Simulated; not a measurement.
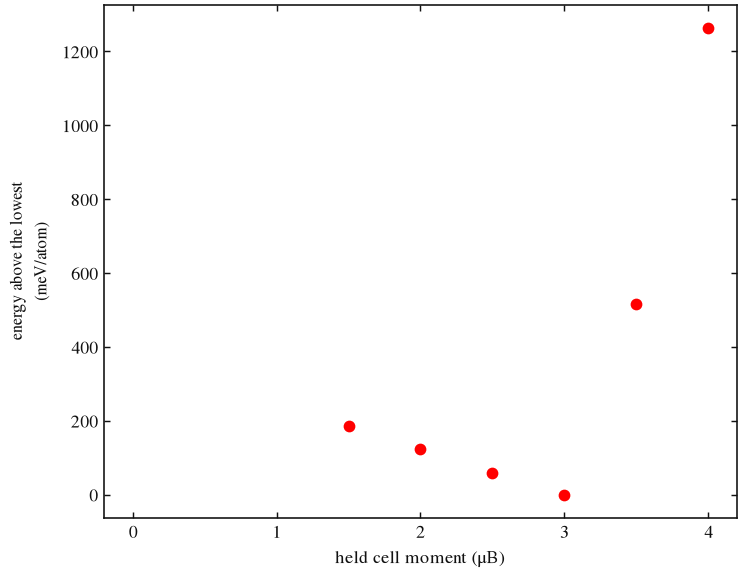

The figure shows the energy above the lowest against held cell moment for CoO, space group Pm-3m (No. 221) (cell built by us, not taken from a database).

The given structure:
```
CELL_PARAMETERS angstrom
2.61615 0.00000 0.00000
0.00000 2.61615 0.00000
0.00000 0.00000 2.61615
ATOMIC_POSITIONS crystal
Co 0.00000 0.00000 0.00000
O 0.50000 0.50000 0.50000
```

Computed with an electronic-structure code: fixed-spin-moment curve at fixed atoms: the total collinear moment of the cell is held, energies count from the lowest point of the curve; plane-wave DFT of a periodic cell. Level: PBE, collinear spin.

- cell charge: 0 e
- exact exchange fraction: 0
- potentials: PAW default
- wave cutoff: 420 eV
- k mesh: 16x16x16
- occupation rule: Gaussian
- occupation width: 0.1 eV

The points at held cell moment 0.0 μB, 0.5 μB and 1.0 μB are left out of the plot. What values does the calculation give there?

```
held cell moment (μB)  energy above the lowest (meV/atom)
                  0.0                                 298
                  0.5                                 275
                  1.0                                 234
```

Keep in mind: one run started without moments.

Cost: 9 timed runs behind this (PBE single point; inputs of 2 atoms) took 3.1 to 7.9 s of wall time each (median 6.6 s), on one thread of Arm Neoverse V2. Launch command: `dft run input.yaml --threads 1 --pin off --max-ram 2560MiB --backend cpu --events-out ev --progress --plain --runs-dir out`. The hosts were shared, so the times are rough. The program was a development build.
